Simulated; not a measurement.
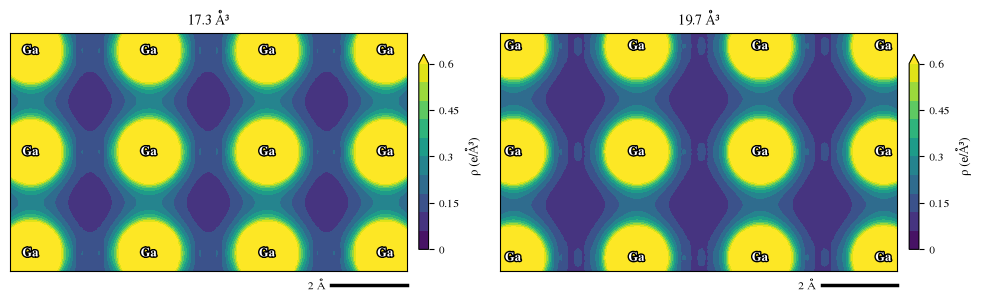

Ga. The valence electron density of cells scaled evenly to different volumes (given per atom above each panel), on the (11̄0) plane of each (indices in the axes of the cell below), at one length scale and on one colour scale.

The calculation used DFT, revPBE, plane waves (420 eV) with PAW, scalar-relativistic.

The largest cell:

```
Ga
1.0
     1.40367   -4.28056    0.02519
     1.40367    4.28056    0.02519
    -0.05854    0.00000    3.27626
Ga
2
Direct
  0.86771 0.13229 0.25000
  0.13229 0.86771 0.75000
```

| volume (Å³/atom) | Ga–Ga contact in the plane (Å) | ρ at its midpoint (e/Å³) | pressure (GPa) | 
| --- | --- | --- | --- |
| 17.33 | 2.691 | 0.265 | 7.8 | 
| 18.90 | 2.770 | ? | ? | 
| 19.69 | 2.808 | 0.222 | 0.1 | 

Q: What values belong in the row with question marks?

A: Over the known rows ln ρ falls by 1.51 per Å of Ga–Ga distance (the line through the two), which gives 0.235 e/Å³ at 2.770 Å; the calculation gives 0.236 e/Å³. For the pressure, a straight line in volume between the neighbouring rows gives 2.7 GPa; the calculation gives 2.1, lower because pressure rises ever faster on compression.

Timing: 3 timed runs behind this (revPBE equation of state; inputs of 2 atoms) took 3.3 to 3.9 s of wall time each, on 2 threads (processor not recorded). The program was a development build.
